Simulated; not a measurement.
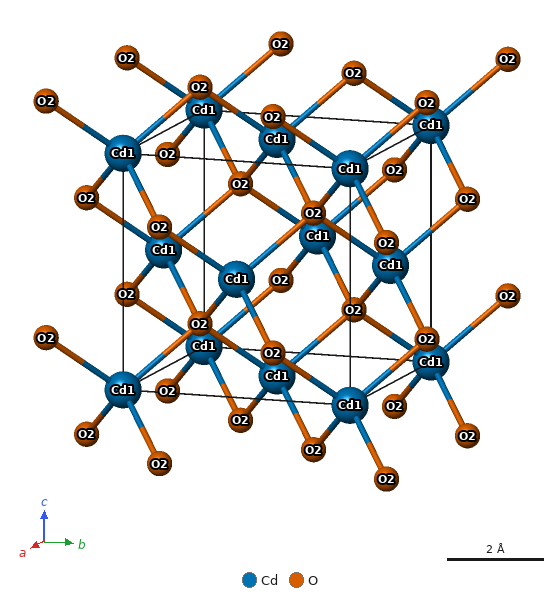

The starting point is a crystal of CdO (built on the zincblende type) at its r2SCAN-relaxed geometry. Style: ball-and-stick. Shown: the conventional cell (4 times the calculation's cell), slightly off an axis. Lengths and directions refer to the drawn axes.

Method: DFT, PBE, plane waves, PAW. (plane-wave cutoff 420 eV; k-point mesh 8 × 8 × 8; occupations fermi dirac; smearing width 0.02 eV; no spin polarisation)

The variant: The cell is strained by +1.8 % along b and −1.0 % across it (volume −0.2 %). The atoms and the free axis were relaxed with r2SCAN under that strain, and this is a single point on that geometry.

The input:
```yaml
crystal:
  lattice:
    - [0.0, 2.5103605967, 2.5807587057]
    - [2.5103605967, 0.0, 2.5807587057]
    - [2.5103605967, 2.5103605967, 0.0]
  atoms:
    - { symbol: Cd, position: [0.0, 0.0, 0.0] }
    - { symbol: O, position: [0.25, 0.25, 0.25] }
kpoints:
  mp_grid: { grid: [8, 8, 8] }
  band_path:
    path:
      - [0.0, 0.0, 0.0]
      - [-0.5, -0.5, 0.0]
      - [-0.375, -0.375, 0.25]
      - [-0.375, 0.0, 0.375]
      - [0.0, 0.0, 0.5]
      - [-0.5, -0.25, 0.25]
      - [-0.015299, -0.015299, 0.0]
    npoints: 1
hamiltonian:
  xc: pbe
scf:
  occupations: { method: fermi_dirac, width: 0.02 }
  n_extra_bands: 4
output:
  forces: true
  stress: true
  eigenvalues: true
  write_density: true
  write_potential: true
  elf: true
  volumetric_format: npy
```

Launched with:
```bash
dft run input.yaml --threads 4 --pin off --max-ram 4608MiB --backend cpu --events-out ev --progress --plain --runs-dir out
```

> What is the effect?

The energy rises by 1.2 meV per atom. The pressure goes from 3.7 to 4.0 GPa. The principal stresses (compression positive) are 3.7 GPa along b and 4.1 GPa across it. All forces vanish by symmetry. The space group (tolerance 0.01 Å) goes from F-43m (No. 216) to I-4m2 (No. 119).

Drawn alike, the variant:

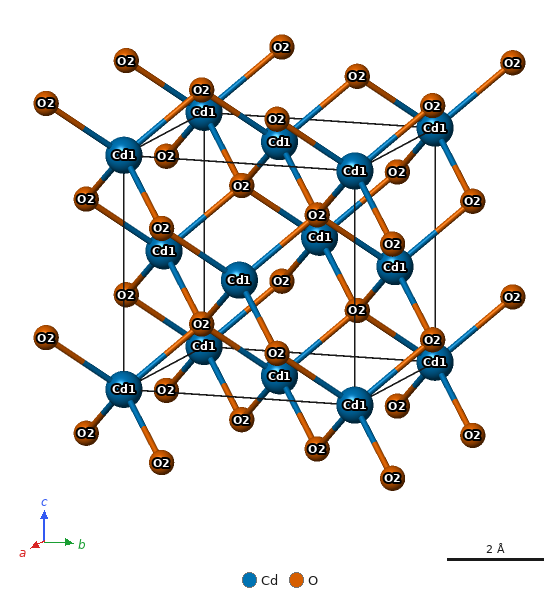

Timing: of two timed runs behind this (PBE single point; inputs of 2 atoms), the shorter took 0.91 s of wall time and the longer 1.8 s, on 4 threads of AMD EPYC 7R43 (Zen 3). The hosts were shared, and the program was a development build.
